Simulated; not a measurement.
C$_{63}$Hf: several calculations on one system

### Relaxation

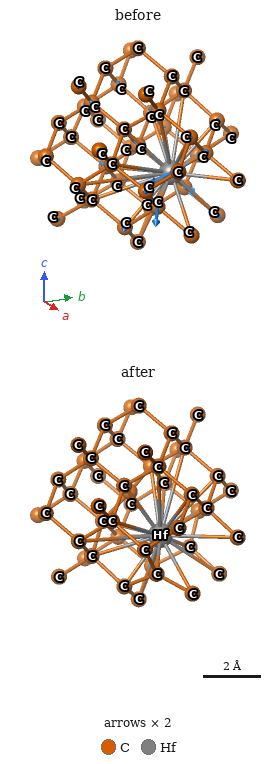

The structure of a defect cell of composition C63Hf (cell charge +1) before (top) and after (bottom) a relaxation, at one scale. The blue arrows give the displacements, magnified 2 times.

Style: ball-and-stick. Shown: the atoms within 4.2 Å of the atom that moves most (axes of the cell of the calculation (origin shifted)), slightly off an axis.

The calculation used DFT, PBEsol, PAW, plane waves. (plane-wave cutoff 420 eV; k-point mesh 1 × 1 × 1; mesh shifted by (0.25, 0.25, 0.25); collinear spin; atoms relaxed in a fixed cell; force threshold 0.03 eV/Å; at most 80 steps)

**Describe what moved and what it gained.**

A C atom moves most: 0.48 Å roughly along [−2 −2 3]. By element the largest moves are C 0.48 Å, Hf 0.46 Å. The lattice vectors keep their values. Among the contacts that change: C–Hf 1.525 → 2.077 Å, C–Hf 2.454 → 2.909 Å, C–Hf 2.952 → 2.524 Å, C–Hf 2.982 → 2.599 Å. Among the angles between lasting bonds that change: C–C–Hf 108.5° → 80.4°, C–C–Hf 108.5° → 80.4°, C–C–Hf 108.5° → 82.1°. Over 15 geometry steps the energy falls by 22.301 eV per cell of the calculation. Largest force component: 19 eV/Å at the start, 0.0063 eV/Å at the end.

Limits of the set-up: the periodic images lie only 7.1 Å apart, so the values are limited by the cell's size; the cell is charged, on a uniform background, and energies carry no finite-size correction.

### Relaxation

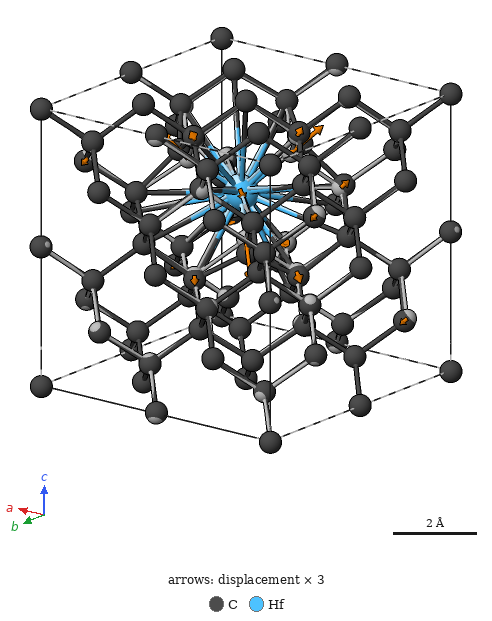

A relaxation of a defect cell of composition C63Hf (cell charge −1). The starting structure is drawn faded, the final one solid; orange arrows show the displacements, 3 times their true length.

A ball-and-stick model of the cell of the calculation (origin shifted), seen from a free direction.

The calculation used DFT, PBEsol, PAW, plane waves. Set-up: plane-wave cutoff 420 eV; k-point mesh 1 × 1 × 1; mesh shifted by (0.25, 0.25, 0.25); collinear spin; atoms relaxed in a fixed cell; force threshold 0.03 eV/Å; at most 80 steps.

> Which element moves most?

Carbon: up to 0.42 Å, against 0.12 Å for hafnium.

> What happened in the run?

The largest move is that of a C atom, 0.42 Å along [−1 1 −1]. By element the largest moves are C 0.42 Å, Hf 0.12 Å. The lattice vectors keep their values. Among the contacts that change: C–Hf 1.525 → 1.934 Å, C–Hf 1.525 → 1.913 Å, C–Hf 1.556 → 1.897 Å, C–Hf 2.454 → 2.646 Å. Bond angles that change, for instance: C–C–Hf 112.4° → 97.4°, C–C–Hf 108.5° → 94.1°, C–C–Hf 108.5° → 95.1°. Over 5 geometry steps the energy falls by 20.716 eV per cell of the calculation. The largest force component goes from 18 to 0.03 eV/Å. Cost: 13 s on 1 × NVIDIA GB300 Max-Q with 8 threads of Arm Neoverse-V2, peak memory 1.7 GiB.

Limits of the set-up: the periodic images lie only 7.1 Å apart, so the values are limited by the cell's size; the cell is charged, on a uniform background, and energies carry no finite-size correction.

### Defect

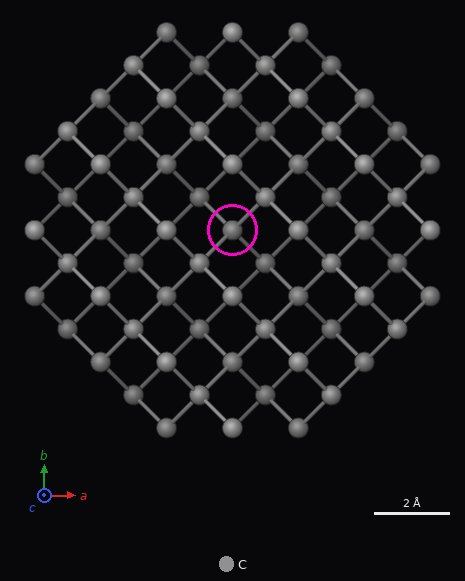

Perfect C. A ball-and-stick model of the atoms within 5.9 Å of one point, in a slice 5.0 Å thick across the line of sight, seen along the c axis.

These are results of an electronic-structure code, DFT, PBEsol, PAW, plane waves, not measurements. Settings: plane-wave cutoff 420 eV; k-point mesh 1 × 1 × 1; mesh shifted by (0.25, 0.25, 0.25); collinear spin. Fermi-Dirac smearing of 0.01 eV. A uniform background neutralises the charged cell. The axes drawn are those of the host's conventional cell.

A carbon atom is replaced by hafnium at the ringed place, in charge state −1. The supercell has 64 sites, and the atoms are relaxed at the host's cell.

**How do the neighbours respond?**

In the host the C atom has 4 C at 1.54 Å; the Hf atom ends with 4 C at 1.89 to 1.93 Å. Of the host's atoms, a carbon atom moves furthest from its site, by 0.41 Å. The Hf atom itself moves about 0.09 Å from where it was put, the exact value depending on how a shift of the host is counted. The cell's net moment is 1.00 μB.

The relaxed defect, seen from the same direction:

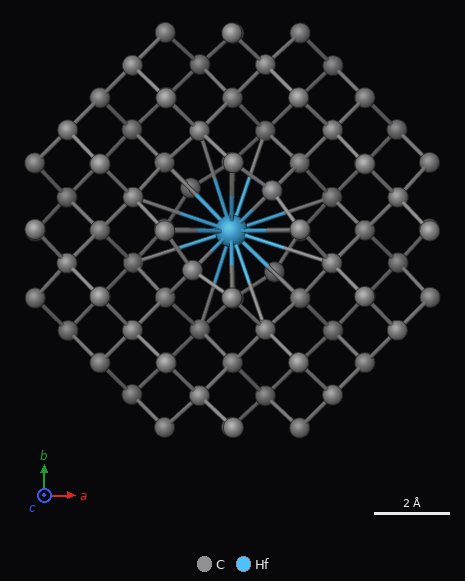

Limits of the set-up: the periodic images lie only 7.1 Å apart, so the values are limited by the cell's size; the cell is charged, on a uniform background, and energies carry no finite-size correction.

### Defect

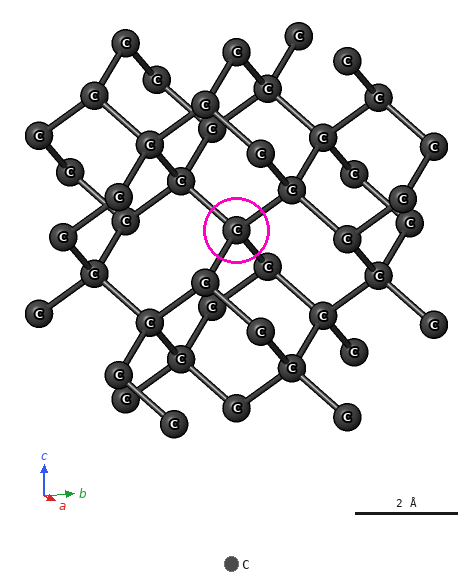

Perfect C. A ball-and-stick model of the atoms within 4.6 Å of one point, in a slice 4.2 Å thick across the line of sight, seen slightly off an axis.

Computed with DFT, PBEsol, PAW, plane waves. (plane-wave cutoff 420 eV; k-point mesh 1 × 1 × 1; mesh shifted by (0.25, 0.25, 0.25); no spin polarisation) Fermi-Dirac smearing of 0.01 eV. The axes drawn are those of the host's conventional cell.

A carbon atom is replaced by hafnium at the ringed place, in charge state 0. The supercell has 64 sites, and the atoms are relaxed at the host's cell.

Predict the relaxed surroundings of the defect.

Answer. In the host the C atom has 4 C at 1.54 Å; the Hf atom ends with 7 C at 1.87 to 2.22 Å. Of the host's atoms, a carbon atom moves furthest from its site, by 0.42 Å. The Hf atom itself moves about 0.47 Å from where it was put, the exact value depending on how a shift of the host is counted.

The relaxed defect, seen from the same direction:

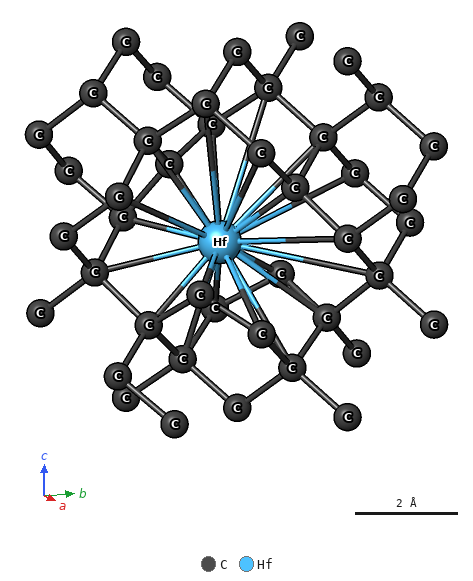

Limits of the set-up: the periodic images lie only 7.1 Å apart, so the values are limited by the cell's size.
